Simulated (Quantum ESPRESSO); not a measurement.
**Projected density-of-states run, with input and output: RhPb (part 2 of 2)**

The same run, continued: RhPb (F-43m, 2 atoms in the cell); Kohn-Sham DFT of a periodic cell, PBE with rVV10, GBRV 1.5 PBEsol, no spin polarisation (Quantum ESPRESSO 7.5); cutoff 612.26 eV, 9×9×9 k-mesh, tetrahedra_opt. The structure was made by swapping elements on the sites of another compound; it need not be a known phase.

Geometry of the input (Å; fractional positions):
```
0.0000  2.6569  2.6569
2.6569  0.0000  2.6569
2.6569  2.6569  0.0000
Rh 0.0000  0.0000  0.0000
Pb 0.7500  0.7500  0.7500
```

**Log, continued**
```
          k =-0.1571-0.3143 0.3143 (  1289 PWs)   bands (ev):

   -29.2616 -29.2498 -29.2486  -0.3499  -0.2951  -0.2539  -0.1278  -0.0927
     6.8620  12.3480  13.3145  13.4162  14.9644  15.0782  17.2566  21.1705
    23.0503  24.4852  25.0668  27.8318  28.4605  30.2914

          k =-0.0786-0.2357 0.2357 (  1297 PWs)   bands (ev):

   -29.2577 -29.2497 -29.2490  -0.3116  -0.3093  -0.2483  -0.1346  -0.0991
     6.1633  12.4293  13.3061  13.3178  14.9126  14.9753  19.5893  21.6524
    24.3984  24.9673  25.1968  26.8979  28.2533  29.6874

          k =-0.0000-0.1571 0.1571 (  1303 PWs)   bands (ev):

   -29.2537 -29.2495 -29.2493  -0.2953  -0.2808  -0.2371  -0.1515  -0.1245
     5.5507  12.6825  13.1885  13.2186  14.9547  14.9764  22.1566  22.6578
    25.0087  25.6654  25.6862  26.2204  27.6801  28.8065

          k = 0.3143 0.0000-0.0000 (  1299 PWs)   bands (ev):

   -29.2577 -29.2490 -29.2490  -0.3824  -0.2327  -0.2327  -0.1388  -0.1120
     6.0274  12.2624  13.5071  13.5071  14.8086  14.8948  21.8030  21.8030
    22.1346  24.8285  24.8961  25.1266  29.8123  29.8123

          k = 0.3928 0.0786-0.0786 (  1289 PWs)   bands (ev):

   -29.2610 -29.2492 -29.2487  -0.4020  -0.2579  -0.2340  -0.1328  -0.0853
     6.5935  12.0484  13.6506  13.7249  14.8226  14.8650  19.4762  20.8379
    21.2721  24.5873  25.0648  25.7350  30.0510  30.5275

          k = 0.4714 0.1571-0.1571 (  1282 PWs)   bands (ev):

   -29.2630 -29.2504 -29.2484  -0.3975  -0.2979  -0.2421  -0.1195  -0.0711
     7.2119  12.0836  13.6286  13.7788  14.9605  15.1029  17.1623  20.1786
    20.4242  24.4481  25.0672  27.6555  29.9571  30.6567

          k =-0.1571-0.4714 0.4714 (  1287 PWs)   bands (ev):

   -29.2631 -29.2518 -29.2483  -0.3914  -0.3000  -0.2654  -0.1165  -0.0638
     7.5310  12.3802  13.5398  13.6854  15.0335  15.3746  15.8995  19.2866
    20.7509  24.4662  25.0673  29.2228  30.2654  30.3324

          k =-0.0786-0.3928 0.3928 (  1286 PWs)   bands (ev):

   -29.2616 -29.2523 -29.2484  -0.3738  -0.2969  -0.2778  -0.1214  -0.0627
     7.3345  12.6223  13.1318  13.5624  14.9781  15.2417  16.8461  18.8817
    21.7715  24.6640  25.0714  28.6397  29.7862  31.3502

          k = 0.0000-0.3143 0.3143 (  1300 PWs)   bands (ev):

   -29.2597 -29.2512 -29.2487  -0.3397  -0.3166  -0.2582  -0.1293  -0.0744
     6.7666  12.4647  13.1769  13.4374  14.9093  15.1105  18.7357  19.2529
    23.1787  24.9631  25.1250  27.4969  29.4329  29.8035

          k = 0.4714 0.0000-0.0000 (  1283 PWs)   bands (ev):

   -29.2642 -29.2485 -29.2485  -0.4339  -0.2312  -0.2312  -0.1739  -0.0512
     7.0184  11.7709  14.0945  14.0945  14.6835  14.7653  19.5391  19.6817
    19.6817  24.3954  24.6362  25.0875  31.8522  31.8522

          k = 0.5500 0.0786-0.0786 (  1285 PWs)   bands (ev):

   -29.2660 -29.2491 -29.2482  -0.4354  -0.2688  -0.2352  -0.1622  -0.0326
     7.5127  11.7186  14.2020  14.2286  14.8602  14.9835  17.6941  18.8402
    19.0793  24.4460  25.0608  25.4947  32.1756  32.5532

          k =-0.0786-0.5500 0.5500 (  1281 PWs)   bands (ev):

   -29.2652 -29.2512 -29.2481  -0.4218  -0.3034  -0.2519  -0.1362  -0.0298
     7.8001  11.9702  14.0333  14.2754  15.0296  15.4360  16.0858  17.9417
    19.3218  24.5000  25.0719  27.5247  31.5231  32.0909

          k =-0.0000-0.4714 0.4714 (  1292 PWs)   bands (ev):

   -29.2627 -29.2533 -29.2482  -0.4029  -0.3003  -0.2777  -0.1217  -0.0402
     7.7150  12.3805  13.7805  13.8057  15.0249  15.1380  16.6324  17.4881
    20.3502  24.6026  25.0733  30.0209  30.2425  31.1109

          k = 0.6285 0.0000-0.0000 (  1282 PWs)   bands (ev):

   -29.2684 -29.2481 -29.2481  -0.4484  -0.2310  -0.2310  -0.2189  -0.0111
     7.8196  11.5191  14.6803  14.7492  14.7492  14.8002  17.4991  18.2234
    18.2234  24.2852  24.6620  25.0826  34.3037  34.3037

          k = 0.0000-0.6285 0.6285 (  1290 PWs)   bands (ev):

   -29.2680 -29.2490 -29.2481  -0.4418  -0.2777  -0.2369  -0.1773  -0.0107
     7.9355  11.6180  14.4211  14.6453  14.9947  15.2360  16.7290  17.7333
    18.3141  24.4345  25.0647  25.4649  33.7996  33.8101

          k = 0.3143 0.1571-0.0000 (  1304 PWs)   bands (ev):

   -29.2582 -29.2497 -29.2489  -0.3625  -0.2717  -0.2409  -0.1262  -0.1028
     6.2305  12.3128  13.3847  13.4644  14.8637  14.9478  20.3676  20.7045
    23.1343  25.0318  25.5643  26.1216  28.5571  29.6583

          k = 0.3928 0.2357-0.0786 (  1293 PWs)   bands (ev):

   -29.2611 -29.2506 -29.2486  -0.3691  -0.3006  -0.2515  -0.1135  -0.0859
     6.8886  12.2759  13.3181  13.6218  14.8840  15.1054  17.9840  19.9968
    21.9665  25.0169  25.2602  27.3867  29.0054  30.0879

          k =-0.2357-0.3928 0.5500 (  1289 PWs)   bands (ev):

   -29.2627 -29.2514 -29.2484  -0.3795  -0.2974  -0.2687  -0.1050  -0.0825
     7.3825  12.4585  13.2292  13.7204  14.9595  15.3249  16.2101  19.8568
    21.0203  24.8973  25.0993  28.0783  30.2833  30.6340

          k = 0.4714 0.1571-0.0000 (  1291 PWs)   bands (ev):

   -29.2633 -29.2498 -29.2484  -0.4134  -0.2774  -0.2453  -0.1276  -0.0621
     7.1347  11.9482  13.6719  14.0480  14.7548  15.0682  18.4717  19.0413
    20.3279  25.0050  25.3419  25.7316  30.1492  31.6570

          k =-0.1571-0.4714 0.6285 (  1286 PWs)   bands (ev):

   -29.2637 -29.2517 -29.2482  -0.4070  -0.3080  -0.2617  -0.1089  -0.0531
     7.6005  12.1264  13.5471  14.2577  14.8177  15.4449  16.6494  18.4782
    19.5094  25.0261  25.4432  27.4964  29.7381  32.2634

          k =-0.0786-0.3928 0.5500 (  1287 PWs)   bands (ev):

   -29.2626 -29.2533 -29.2482  -0.3993  -0.3081  -0.2815  -0.0990  -0.0547
     7.7146  12.4275  13.3537  14.2429  14.8455  15.4825  16.1821  18.0331
    19.7246  25.0347  25.5672  28.6869  30.2010  31.1810

          k = 0.0000-0.3143 0.4714 (  1293 PWs)   bands (ev):

   -29.2618 -29.2527 -29.2483  -0.3829  -0.3102  -0.2744  -0.1019  -0.0656
     7.4158  12.4727  13.1510  13.8979  14.8549  15.3333  17.3820  18.0470
    20.7551  25.0408  25.7608  27.7659  29.5958  31.1895

          k =-0.0786-0.5500 0.7071 (  1289 PWs)   bands (ev):

   -29.2666 -29.2500 -29.2481  -0.4332  -0.2915  -0.2485  -0.1474  -0.0222
     7.8307  11.7628  14.0897  14.6051  14.8673  15.3761  16.9512  17.7662
    18.4435  24.9749  25.2892  25.6750  31.7369  33.9347

          k =-0.0000-0.4714 0.6285 (  1277 PWs)   bands (ev):

   -29.2648 -29.2521 -29.2481  -0.4196  -0.3133  -0.2660  -0.1164  -0.0312
     7.9019  12.0602  13.8342  14.4956  15.1275  15.6028  16.1817  17.2847
    18.6469  25.0275  25.5246  27.5748  30.4862  32.2073

          k =-0.0786-0.3928 0.7071 (  1280 PWs)   bands (ev):

   -29.2632 -29.2535 -29.2481  -0.4078  -0.3236  -0.2785  -0.0824  -0.0540
     7.8605  12.2999  13.4575  14.4835  15.0257  15.7178  16.6179  16.9557
    18.5935  25.0456  27.0771  27.6665  29.2068  31.0980

     the Fermi energy is    16.9810 ev

!    total energy              =    -335.17787665 Ry
     estimated scf accuracy    <          2.1E-11 Ry

     The total energy is the sum of the following terms:
     one-electron contribution =     -81.34143329 Ry
     hartree contribution      =      65.97951921 Ry
     xc contribution           =     -94.05023177 Ry
     ewald contribution        =    -225.76573081 Ry

     convergence has been achieved in   9 iterations

     negative rho (up, down):  7.299E-02 0.000E+00

     Forces acting on atoms (cartesian axes, Ry/au):

     atom    1 type  1   force =     0.00000000    0.00000000   -0.00000000
     atom    2 type  2   force =    -0.00000000    0.00000000   -0.00000000

     Total force =     0.000000     Total SCF correction =     0.000000

     Computing stress (Cartesian axis) and pressure

     negative rho (up, down):  7.299E-02 0.000E+00
          total   stress  (Ry/bohr**3)                   (kbar)     P=      731.96
   0.00497578   0.00000000   0.00000000          731.96        0.00        0.00
   0.00000000   0.00497578   0.00000000            0.00      731.96        0.00
   0.00000000   0.00000000   0.00497578            0.00        0.00      731.96

=------------------------------------------------------------------------------=
   JOB DONE.
=------------------------------------------------------------------------------=
```

**File nscf.out**
```
This program is part of the open-source Quantum ESPRESSO suite
     for quantum simulation of materials; please cite
         "P. Giannozzi et al., J. Phys.:Condens. Matter 21 395502 (2009);
         "P. Giannozzi et al., J. Phys.:Condens. Matter 29 465901 (2017);
         "P. Giannozzi et al., J. Chem. Phys. 152 154105 (2020);
          URL
     in publications or presentations arising from this work. More details at

     IMPORTANT: XC functional enforced from input :
     Exchange-correlation= SLA+PW+PBX+PBC+VV10
                           (   1   4   3   4  26   0   0)
     Any further DFT definition will be discarded
     Please, verify this is what you really want

     Atomic positions and unit cell read from directory:
     ./tmp/pwscf.save/

     Message from routine setup:
     using ibrav=0 with symmetry is DISCOURAGED, use correct ibrav instead
     [opt_tetra]  Optimized tetrahedron method is used.

     G-vector sticks info
     --------------------
     sticks:   dense  smooth     PW     G-vecs:    dense   smooth      PW
     Sum        1261     637    199                29123    10369    1837

     Using Slab Decomposition

     bravais-lattice index     =            0
     lattice parameter (alat)  =       7.1005  a.u.
     unit-cell volume          =     253.1299 (a.u.)^3
     number of atoms/cell      =            2
     number of atomic types    =            2
     number of electrons       =        29.00
     number of Kohn-Sham states=           22
     kinetic-energy cutoff     =      45.0000  Ry
     charge density cutoff     =     360.0000  Ry
     Exchange-correlation= SLA+PW+PBX+PBC+VV10
                           (   1   4   3   4  26   0   0)

     celldm(1)=   7.100455  celldm(2)=   0.000000  celldm(3)=   0.000000
     celldm(4)=   0.000000  celldm(5)=   0.000000  celldm(6)=   0.000000

     crystal axes: (cart. coord. in units of alat)
               a(1) = (   0.000000   0.707107   0.707107 )
               a(2) = (   0.707107   0.000000   0.707107 )
               a(3) = (   0.707107   0.707107   0.000000 )

     reciprocal axes: (cart. coord. in units 2 pi/alat)
               b(1) = ( -0.707107  0.707107  0.707107 )
               b(2) = (  0.707107 -0.707107  0.707107 )
               b(3) = (  0.707107  0.707107 -0.707107 )

     PseudoPot. # 1 for Rh read from file:
     rh_pbesol_v1.4.uspp.F.UPF
     Pseudo is Ultrasoft + core correction, Zval = 15.0
     Generated by new atomic code, or converted to UPF format
     Using radial grid of  969 points,  7 beta functions with:
                l(1) =   0
                l(2) =   0
                l(3) =   1
                l(4) =   1
                l(5) =   2
                l(6) =   2
                l(7) =   2
     Q(r) pseudized with  8 coefficients,  rinner =    1.200   1.200   1.200
                                                       1.200   1.200

     PseudoPot. # 2 for Pb read from file:
     pb_pbesol_v1.uspp.F.UPF
     Pseudo is Ultrasoft + core correction, Zval = 14.0
     Generated by new atomic code, or converted to UPF format
     Using radial grid of  899 points,  6 beta functions with:
                l(1) =   0
                l(2) =   0
                l(3) =   1
                l(4) =   1
                l(5) =   2
                l(6) =   2
     Q(r) pseudized with  6 coefficients,  rinner =    1.000   1.000   1.000
                                                       1.000   1.000

     atomic species   valence    mass     pseudopotential
     Rh               15.00   102.90550     Rh( 1.00)
     Pb               14.00   207.20000     Pb( 1.00)

     24 Sym. Ops. (no inversion) found

   Cartesian axes

     site n.     atom                  positions (alat units)
         1        Rh     tau(   1) = (   0.0000000   0.0000000   0.0000000  )
         2        Pb     tau(   2) = (   1.0606602   1.0606602   1.0606602  )

     number of k points=   104 (tetrahedron method)

     Number of k-points >= 100: set verbosity='high' to print them.

     Dense  grid:    29123 G-vectors     FFT dimensions: (  45,  45,  45)

     Smooth grid:    10369 G-vectors     FFT dimensions: (  32,  32,  32)

     Check: negative core charge=   -0.000001

     The potential is recalculated from file :
     ./tmp/pwscf.save/charge-density

     negative rho (up, down):  7.299E-02 0.000E+00

Carrying out rVV10 run using the following parameters:
Nqs =      20    Nr_points =    1024   r_max =   100.000
b_value =  6.30000    beta =  0.00901
     q_mesh =  0.00010000  0.00030000  0.00058939  0.00100810
               0.00161396  0.00249058  0.00375900  0.00559430
               0.00824984  0.01209221  0.01765183  0.02569619
               0.03733578  0.05417739  0.07854596  0.11380545
               0.16482331  0.23864234  0.34545298  0.50000000

Gradients computed in Reciprocal space

     Starting wfcs are random

     Band Structure Calculation
     Davidson diagonalization with overlap

     ethr =  3.45E-11,  avg # of iterations = 79.3

     End of band structure calculation

     Number of k-points >= 100: set verbosity='high' to print the bands.

     the Fermi energy is    17.0016 ev
     (compare with:    16.9810 eV, computed in scf)

=------------------------------------------------------------------------------=
   JOB DONE.
=------------------------------------------------------------------------------=
```

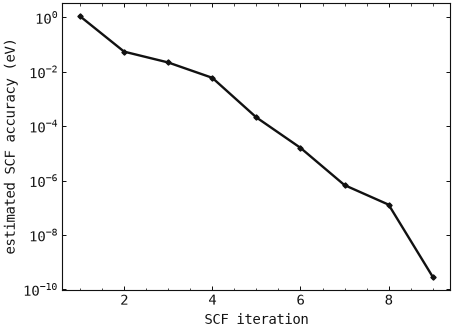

**Figure 1.** Convergence of the self-consistent field: estimated SCF accuracy against the iteration. The field takes 9 iterations in all.

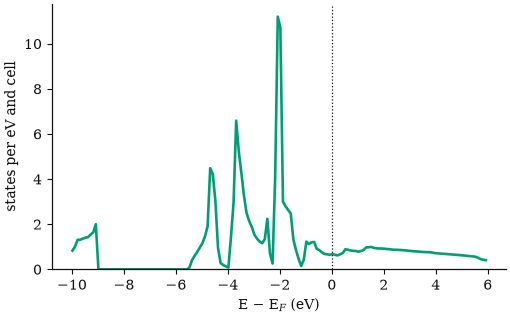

**Figure 2.** Density of states from the levels on the mesh of the run, whose fine structure reflects that mesh, with energies from the Fermi level of the run. At the top of the window the curve may fall because the computed bands end.

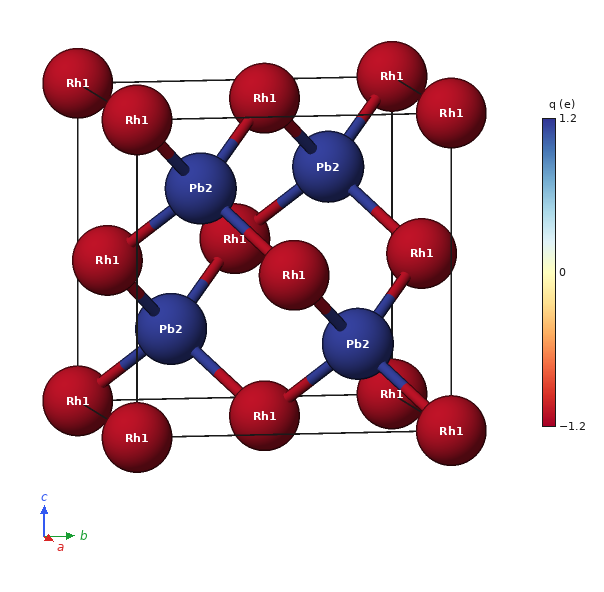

**Figure 3.** Löwdin charges, as the colour of each atom (ball-and-stick view of the cell 4 times as large as that of the calculation, set on its symmetry axes, seen slightly off an axis; atoms are numbered from 1 in the order of the input). By element: Rh −1.10 and Pb +1.16 e.

Cost: the Quantum ESPRESSO run behind this (2 atoms in its input) took 1.7 min on one thread of AMD EPYC 7B13 (Zen 3). The host was shared with other jobs.
